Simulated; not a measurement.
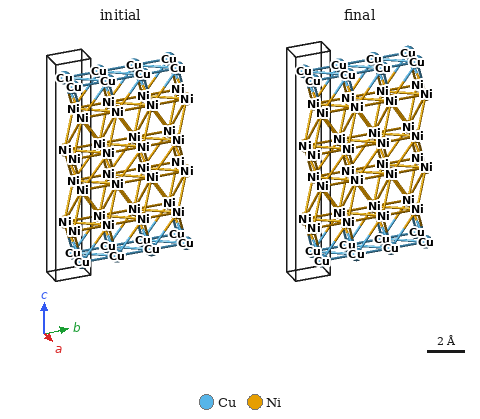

The structure of solid CuNi2 (a generated structure, set up in P-3m1) (coarse preliminary run) before (left) and after (right) a relaxation, at one scale.

Style: ball-and-stick. Shown: the cell of the calculation, repeated 2 × 4 × 1 with one cell outlined, slightly off an axis.

The calculation used DFT PBE, scalar-relativistic, plane waves, PAW.

Input file:
```yaml
crystal:
  lattice:
    - [2.51404032, 0.0, 0.0]
    - [-1.25702016, 2.17722279, 0.0]
    - [0.0, 0.0, 12.01092715]
  atoms:
    - { symbol: Cu, position: [0.33333333, 0.66666667, 0.08333333] }
    - { symbol: Cu, position: [0.66666667, 0.33333333, 0.91666667] }
    - { symbol: Ni, position: [0.33333333, 0.66666667, 0.75], spin: 2.0 }
    - { symbol: Ni, position: [0.33333333, 0.66666667, 0.41666667], spin: 2.0 }
    - { symbol: Ni, position: [0.66666667, 0.33333333, 0.25], spin: 2.0 }
    - { symbol: Ni, position: [0.66666667, 0.33333333, 0.58333333], spin: 2.0 }
basis:
  ecutwfc: 420
kpoints:
  mp_grid: { grid: [6, 6, 2] }
hamiltonian:
  xc: pbe
scf:
  occupations: { method: gaussian, width: 0.1 }
  lower_state_search: "off"
output:
  forces: true
  stress: true
  eigenvalues: true
  populations: true
magnetization:
  spin_polarized: true
relax:
  adjacent_minimum: "off"
  f_tol: 0.04
  max_steps: 70
  cell: { stress_tol: 0.4 }
```

Launched with:
```bash
dft run input.yaml --threads 1 --pin off --max-ram 2560MiB --backend cpu --events-out ev --progress --plain --runs-dir out
```

Question: Summarise the run.

Answer: The energy falls by 16.8 meV per atom in 4 accepted moves (5 points after the start). The largest force component goes from 0.31 to 0.0052 eV/Å. The pressure goes from 4.59 to 0.00 GPa. The SCF was repeated once at an unchanged geometry on a basis and grid sized afresh for the cell, which shifted the energy by 0.1 meV per atom at most. The largest moves relative to the cell, 0.064 Å, are those of Ni3 and Ni5. Ni5 goes along +c. Largest moves by element: Ni 0.064 Å, Cu 0.043 Å. The drawn cell changes as follows: a = b 2.514 → 2.501 Å (−0.5 %), c 12.011 → 12.437 Å (+3.5 %); the volume changes by +2.5 %. Near-neighbour distances that change, for instance: Cu1–Cu2 2.473 → 2.598 Å, Cu1–Ni5 2.473 → 2.543 Å, Ni3–Ni6 2.473 → 2.492 Å, Ni3–Ni3 2.514 → 2.501 Å. The space group stays P-3m1 (No. 164). The run took 2.8 min on 1 thread of Intel(R) Xeon(R) Processor @ 2.50GHz (Skylake/Cascade Lake), on a shared host, peak memory 0.47 GiB.

Limits of the set-up: the k-point mesh may be coarse for a cell with partly filled bands.
